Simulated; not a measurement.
**Run report: TbTl, geometry relaxation**

TbTl (2 atoms in the cell), computed with DFT PBE, scalar-relativistic, plane waves, PAW; 4f electrons in the core of a trivalent norm-conserving potential, no spin polarisation.

The structure was made by a generator, so it may or may not be a known phase. Figures and captions count atoms from 1; the log counts them from 0 in places.

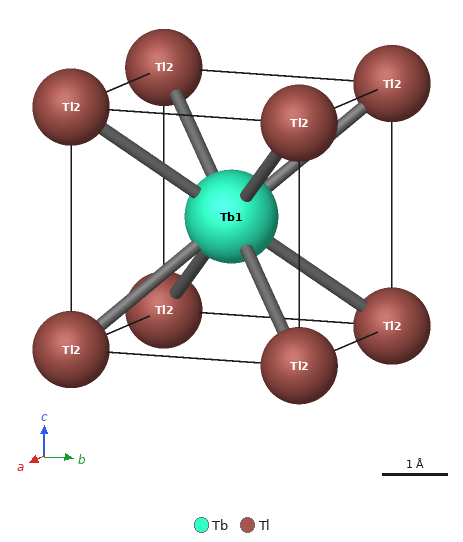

Fig. 1: The structure as given in the input (ball-and-stick view of the cell of the calculation, seen slightly off an axis; atoms are numbered from 1 in the order of the input). An atom can appear more than once, as a periodic image.

**Input file**
```yaml
crystal:
  lattice:
    - [3.8046161662, 0.0, 0.0]
    - [0.0, 3.8046161662, 0.0]
    - [0.0, 0.0, 3.8046161662]
  atoms:
    - { symbol: Tb, position: [0.5, 0.5, 0.5] }
    - { symbol: Tl, position: [0.0, 0.0, 0.0] }
basis:
  ecutwfc: 690
kpoints:
  mp_grid: { grid: [14, 14, 14] }
hamiltonian:
  xc: pbe
  pseudopotentials:
    kind: paw
    paw: { Tb: "pseudopotentials/pbe/nc/lanthanide_3plus/Tb.nc.paw" }
scf:
  occupations: { method: gaussian, width: 0.1 }
output:
  forces: true
  stress: true
  eigenvalues: true
  write_density: true
  write_potential: true
  elf: true
  volumetric_format: npy
relax:
  adjacent_minimum: "off"
  f_tol: 0.01
  max_steps: 80
  cell: { stress_tol: 0.05 }
```

Run as:
```bash
dft run input.yaml --threads 1 --pin off --max-ram 2560MiB --backend cpu --events-out ev --progress --plain --runs-dir out
```

**The program's output**
```
Tb: read from a norm-conserving record beside PAW files; such a site has no one-centre terms, and under a hybrid no exact exchange with its core (scaled_semilocal), whatever hamiltonian.pseudopotentials.frozen_core_exchange says
Engine: dft, x86_64-unknown-linux-gnu
Pseudopotentials: kind: paw
Pseudopotential: Tb, nc, valence charge 11, recommended cutoff 680.284656 eV (normal), [file]
Pseudopotential: Tl, paw, valence charge 13, recommended cutoff 420 eV (normal), Tl.paw
Functional definition: PBE
  parameter kappa = 0.804
  parameter beta = 0.06672455060314922
  exchange = pbe_x(kappa = kappa, mu = beta*pi^2/3)
  correlation = pbe_c(beta = beta)
Crystal: 2 atoms, lattice volume = 55.072 Å³
Basis set: ecut = 690 eV, 2301 PW (Γ), exchange–correlation on 72×72×72 points (8 copies of the dense FFT grid, shifted against one another)
Bands: 16, of which v1, the nominal top of the filled ones, is band 12 counted from 1 (11 counted from 0)
Symmetry: 48 space group operations
Space group: Pm-3m (ITA 221), of the structure as read, at distance tolerance 3.8e-5 Å
k-points: 120 of 2744
Non-local potential: Tb, projectors of the file, l = 0: 2, l = 1: 2, l = 2: 2, l = 3: 1
Non-local potential: Tl, projectors of the file, l = 0: 2, l = 1: 2, l = 2: 2, l = 3: 1
PAW form: soft (Blöchl's): semilocal exchange-correlation on the pseudo side does not see the compensation charge
PAW one-centre angular grid: Tl, 590 points (default); XC on 64 Gauss nodes
Initial density: superposition of atomic densities (chi_scale 0.1, normalization cell)
Initial wavefunctions: pseudopotential atomic-orbital guess
Functional: x = pbe(κ = 0.804, μ = 0.2195149727645171), c = pbe(β = 0.06672455060314922)
SCF iter   1: F=—  HF=-12605.424262 eV  |F-HF|=—  |Δ(HF+E_count)|=         —  Δρ=2.29e-2  dr2=3.54e-1  ethr=3.10e-3  ⟨swp⟩=6.5  Hψ=10129  notcnv=0
preconditioner: auto → Kerker (q_TF=auto, 2.376 Å⁻¹)  [metal: Δε(μ)=0.029 eV  Ē_g=14.187 eV  σ=0.100 eV  W_gap=0.16  n_scr=18 (ndim 8)  ℏωp=23.5 eV  f_vac=0.000  D(μ)=1.54/eV (n_scr^D=6)]
SCF iter   2: F=—  HF=-12605.320555 eV  |F-HF|=—  |Δ(HF+E_count)|=   1.04e-1  Δρ=1.24e-2  dr2=9.75e-2  ethr=1.48e-3  ⟨swp⟩=2.2  Hψ=4312  notcnv=0
SCF iter   3: F=—  HF=-12605.305657 eV  |F-HF|=—  |Δ(HF+E_count)|=   1.49e-2  Δρ=3.98e-3  dr2=8.75e-3  ethr=4.06e-4  ⟨swp⟩=3.0  Hψ=3880  notcnv=0
SCF iter   4: F=—  HF=-12605.306152 eV  |F-HF|=—  |Δ(HF+E_count)|=   4.95e-4  Δρ=9.71e-4  dr2=3.53e-4  ethr=3.65e-5  ⟨swp⟩=2.4  Hψ=3409  notcnv=0
SCF iter   5: F=—  HF=-12605.306099 eV  |F-HF|=—  |Δ(HF+E_count)|=   5.24e-5  Δρ=2.10e-4  dr2=2.93e-5  ethr=1.47e-6  ⟨swp⟩=3.1  Hψ=3923  notcnv=0
SCF iter   6: F=—  HF=-12605.306101 eV  |F-HF|=—  |Δ(HF+E_count)|=   1.31e-6  Δρ=4.51e-5  dr2=1.23e-6  ethr=1.22e-7  ⟨swp⟩=2.8  Hψ=2853  notcnv=0
SCF iter   7: F=-12605.306101 eV  HF=-12605.306101 eV  |F-HF|=3.41e-8  |Δ(HF+E_count)|=   7.34e-8  Δρ=1.11e-5  dr2=5.81e-8  ethr=4.17e-10  ⟨swp⟩=12.4  Hψ=16654  notcnv=0
SCF 1 converged in 7 iterations: F = -12605.306101 eV  dr2 = 5.81e-8
  greatest PAW one-centre occupation: 0.963 electrons in one spin orbital (limit 2), on the Tl atom at site 1 (counted from 0), in its partial waves of l = 2
relax step   1: F+E_penalty+E_count = -12605.30610054 eV  Δ(F+E_penalty+E_count) = +0.000e0 eV  max|allowed force component| = 7.363e-29 eV/Å  Δτ_max = 0.0000 Å  P = -0.004 GPa  Ω = 55.072 Å³  (7 SCF iters, dr2 threshold 1.00e-7 eV, accepted)
Initial density: handed on by an earlier stage of this run
Initial wavefunctions: pseudopotential atomic-orbital guess (no wavefunctions were taken with the density)
iter 1 solved again at ethr=9.46e-8 eV; its pass at ethr=3.10e-3 eV (dr2=2.27e-5 eV) is discarded
SCF iter   1: F=—  HF=-12605.306102 eV  |F-HF|=—  |Δ(HF+E_count)|=         —  Δρ=1.14e-5  dr2=6.00e-8  ethr=9.46e-8  ⟨swp⟩=5.2  Hψ=17430  notcnv=0
preconditioner: auto → Kerker (q_TF=auto, 2.376 Å⁻¹)  [metal: Δε(μ)=0.013 eV  Ē_g=14.562 eV  σ=0.100 eV  W_gap=0.07  n_scr=18 (ndim 8)  ℏωp=23.5 eV  f_vac=0.000  D(μ)=1.58/eV (n_scr^D=6)]
SCF iter   2: F=—  HF=-12605.306101 eV  |F-HF|=—  |Δ(HF+E_count)|=   1.75e-6  Δρ=5.37e-6  dr2=1.25e-8  ethr=2.50e-10  ⟨swp⟩=3.0  Hψ=3934  notcnv=0
SCF iter   3: F=—  HF=-12605.306101 eV  |F-HF|=—  |Δ(HF+E_count)|=   1.78e-9  Δρ=1.93e-6  dr2=1.68e-9  ethr=5.19e-11  ⟨swp⟩=2.6  Hψ=2964  notcnv=0
SCF iter   4: F=—  HF=-12605.306101 eV  |F-HF|=—  |Δ(HF+E_count)|=  8.64e-10  Δρ=2.48e-7  dr2=4.35e-11  ethr=7.00e-12  ⟨swp⟩=2.6  Hψ=2869  notcnv=0
SCF iter   5: F=-12605.306101 eV  HF=-12605.306101 eV  |F-HF|=0.00e0  |Δ(HF+E_count)|=  1.64e-11  Δρ=6.69e-8  dr2=1.43e-12  ethr=1.00e-12  ⟨swp⟩=7.5  Hψ=10841  notcnv=0
SCF 2 converged in 5 iterations: F = -12605.306101 eV  dr2 = 1.43e-12
relax step   2: F+E_penalty+E_count = -12605.30610057 eV  Δ(F+E_penalty+E_count) = -2.426e-8 eV  max|allowed force component| = 2.393e-29 eV/Å  Δτ_max = 0.0000 Å  P = -0.004 GPa  Ω = 55.072 Å³  stress off target by 4.18e-3 GPa  SCF on the basis re-selected at this cell (its energy is not comparable with the rows above)  (5 SCF iters)
```

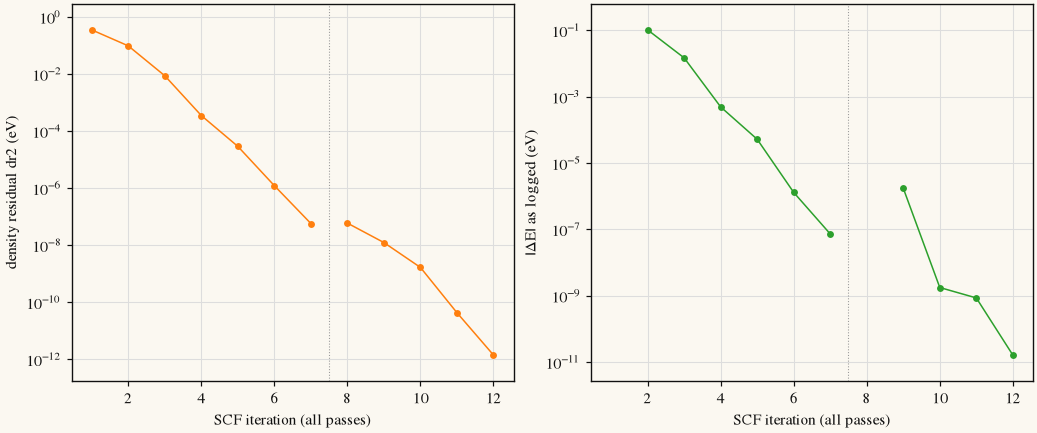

Fig. 2: Convergence of the self-consistent field: density residual dr2 and size of the energy change against the SCF iteration. The dotted lines part the SCF passes of the relaxation: geometry steps, rejected trials and re-solves on a re-selected basis. The passes take 7 and 5 iterations.

```
basis re-selected at this cell: Δ(F+E_penalty+E_count) = -2.426e-8 eV, ΔP = -0.000 GPa vs the last step (what re-selecting the basis moved, of the pressure what is left beyond the Pulay correction that the steps carried, after the strain that the cell walked since its last selection, with what the two solves' SCF thresholds leave and, on support functions, any second-order correction that the steps lacked; it is no measure of the basis error at this ecutwfc). This SCF's stress stands 4.18e-3 GPa from its target on what of the cell is left free (relax.cell.stress_tol is 5.00e-2 GPa) and its largest allowed force component is 2.39e-29 eV/Å (relax.f_tol is 1.00e-2 eV/Å): within both
SCF converged after 5 iterations
Free energy (F): -12605.306101 eV
Harris-Foulkes:  -12605.306101 eV  (|F-HF|=0.00e0)
Internal energy: -12605.298187 eV  (E = F + TS)
E sigma→0 (E₀):  -12605.302144 eV
Entropy (-TS):   -0.007914 eV (-3.957 meV/atom)
Fermi energy:    11.886174 eV
--- Per-component energies (eV) ---
  E_band       = -80.310354
  E_kinetic    = 615.907700
  E_local      = -1347.225661  (includes V_loc(G=0)·N_el)
  E_nonlocal   = 347.686354
  E_hartree    = 459.345090
  E_xc         = -523.940737
  E_vxc        = -339.723137  (∫ρ·V_xc dr)
  E_paw        = -10165.953608  (= ΣΔE_a)
  E_vpaw       = -275.645782  (= ΣTr[D̂ρ^β])
  E_aug_tail   = 0.000004  (compensation charges beyond the density's cutoff)
  E_ewald      = -1991.117329
  E_smearing   = -0.007914  (= −TS)
  E_closure    = 0.000000  (closes the sum)
  Σ components = -12605.306101   (vs F -12605.306101, Δ=0.00e0)
--- Forces (eV/Å), atoms counted from 1 ---
  atom   1  Tb     0.00000000    -0.00000000    -0.00000000
  atom   2  Tl    -0.00000000     0.00000000     0.00000000
  max |Σ_I F_I| component: 4.47e-29 eV/Å
--- Stress (GPa, compression-positive) ---
       -0.004181      -0.000000       0.000000
        0.000000      -0.004181       0.000000
        0.000000       0.000000      -0.004181
  P = ⅓ Tr σ = -0.0042 GPa (-0.042 kbar)
--- Band table (eV; the first three rows and the last of 120) ---
  k-point 0: bands = ["-34.4961", "-11.1181", "-11.1181", "-11.1181", "0.2435", "0.2435", "0.4562", "0.4562", "0.4562", "3.0240", "11.7179", "11.7179", "15.0644", "15.0644", "15.0644", "15.5817"]
  k-point 1: bands = ["-34.4957", "-11.1299", "-11.1173", "-11.1173", "0.2455", "0.2563", "0.4540", "0.4540", "0.4572", "3.0893", "11.6608", "11.7255", "14.6006", "14.6006", "14.6233", "15.5767"]
  k-point 2: bands = ["-34.4944", "-11.1627", "-11.1152", "-11.1152", "0.2511", "0.2920", "0.4479", "0.4479", "0.4602", "3.2827", "11.3578", "11.7471", "14.0133", "14.0133", "14.1278", "15.5627"]
  k-point 119: bands = ["-34.4695", "-11.2898", "-11.2898", "-11.2898", "0.3413", "0.3413", "0.3413", "0.6680", "0.6680", "7.5529", "9.4155", "9.4155", "9.4155", "16.3585", "16.3585", "16.3585"]
--- Relaxed structure (1 steps of the walk, 1 accepted, 1 SCFs on fresh bases) ---
  F+E_penalty+E_count = -12605.30610057 eV   max|allowed force component| = 2.393e-29 eV/Å   (the final SCF, on the basis selected at the relaxed cell)
  cell:  # Å, volume = 55.0722 Å³
    - [3.8046161662, 0.0, 0.0]
    - [0.0, 3.8046161662, 0.0]
    - [0.0, 0.0, 3.8046161662]
  atoms:
    - { symbol: Tb, position: [0.49999999999999994, 0.49999999999999994, 0.49999999999999994] }
    - { symbol: Tl, position: [0.0, 0.0, 0.0] }
```

**Trajectory as extended XYZ (Å, eV, eV/Å), 2 frames, from step=1 to step=2**
```
2
Lattice="3.8046 0.0000 0.0000 0.0000 3.8046 0.0000 0.0000 0.0000 3.8046" Properties=species:S:1:pos:R:3:forces:R:3 step=1 energy=-12605.30610 pressure_GPa=-0.00
Tb    1.9023    1.9023    1.9023    0.0000   0.0000   0.0000
Tl    0.0000    0.0000    0.0000    0.0000   0.0000   0.0000
2
Lattice="3.8046 0.0000 0.0000 0.0000 3.8046 0.0000 0.0000 0.0000 3.8046" Properties=species:S:1:pos:R:3:forces:R:3 step=2 energy=-12605.30610 pressure_GPa=-0.00
Tb    1.9023    1.9023    1.9023    0.0000   0.0000   0.0000
Tl    0.0000    0.0000    0.0000    0.0000   0.0000   0.0000
```

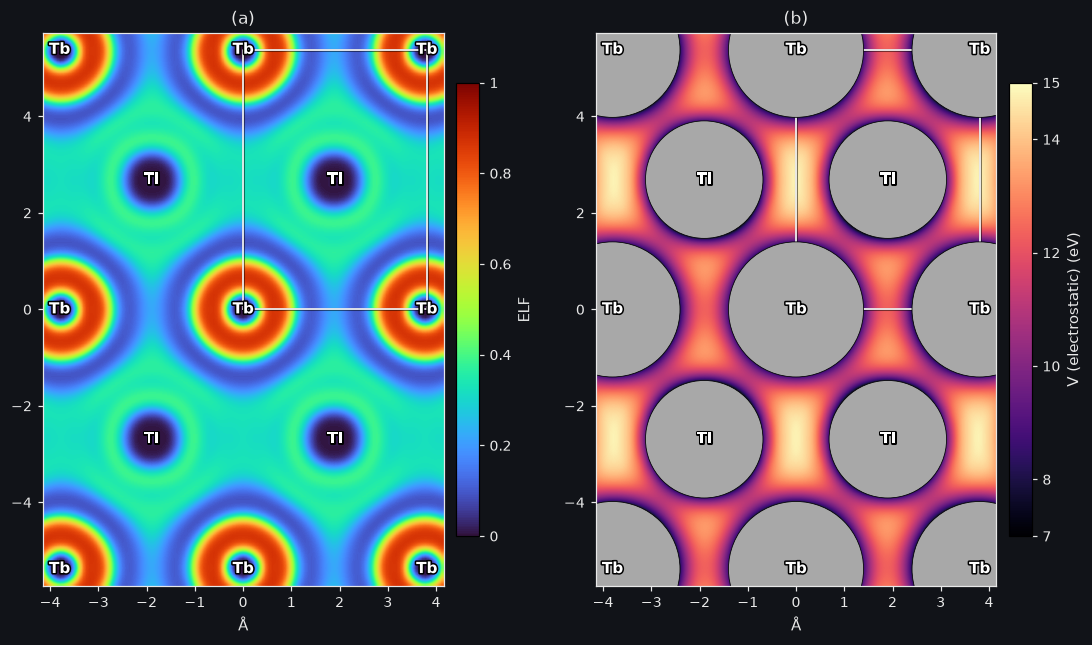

Fig. 3: (a) ELF; (b) electrostatic potential (local pseudopotential plus Hartree) felt by an electron on the (011̄) plane of the conventional cell. Grey discs, where drawn, cover atomic cores. Tb–Tl (3.29 Å): the ELF is about 0.20 at the midpoint and 0.10 at its lowest between the atoms; no shared electron pair. The strong features right at Tb lie inside the PAW spheres (semicore, d or f shells) and say nothing about bonding. Outside the cores the potential energy rises away from the atoms and is highest about 1.9 Å from the nearest atoms; outside the discs it spans about 7 eV, and its zero is arbitrary. The plotted fields are those of the smooth pseudo-waves, so they aren't physical inside the PAW spheres.

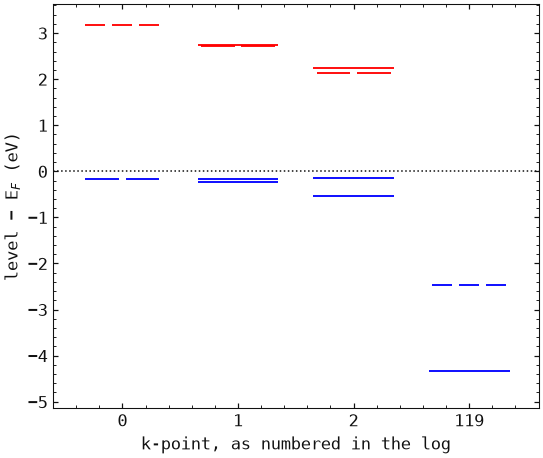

Fig. 4: Kohn–Sham levels near the Fermi level (dotted) at the few k-points that the log prints; levels within 0.02 eV of each other stand side by side. The system is metallic on the full mesh.

**Results in brief**

| quantity | value |
| --- | --- |
| outcome | converged |
| space group (tolerance 0.01 Å) | Pm-3m (221) |
| electrons treated | 24 |
| free energy | −12605.3061 eV |
| Fermi energy | 11.886 eV |
| gap on the k-point mesh | none (metallic) |
| pressure | 0.00 GPa |
| final volume | 55.07 Å³ |
| largest force (length of the vector) at the end | under 0.001 eV/Å |
| final cell | a = 3.805 Å, b = 3.805 Å, c = 3.805 Å, α = 90.00°, β = 90.00°, γ = 90.00° |
| hardware | 1 thread of Intel Xeon @ 2.50GHz (Skylake/Cascade Lake), 189 GiB of memory available, shared host |
| wall time | 56 s |
| peak memory | 0.51 GiB |

**Remarks**

Spin–orbit coupling is left out, which matters for Tl.
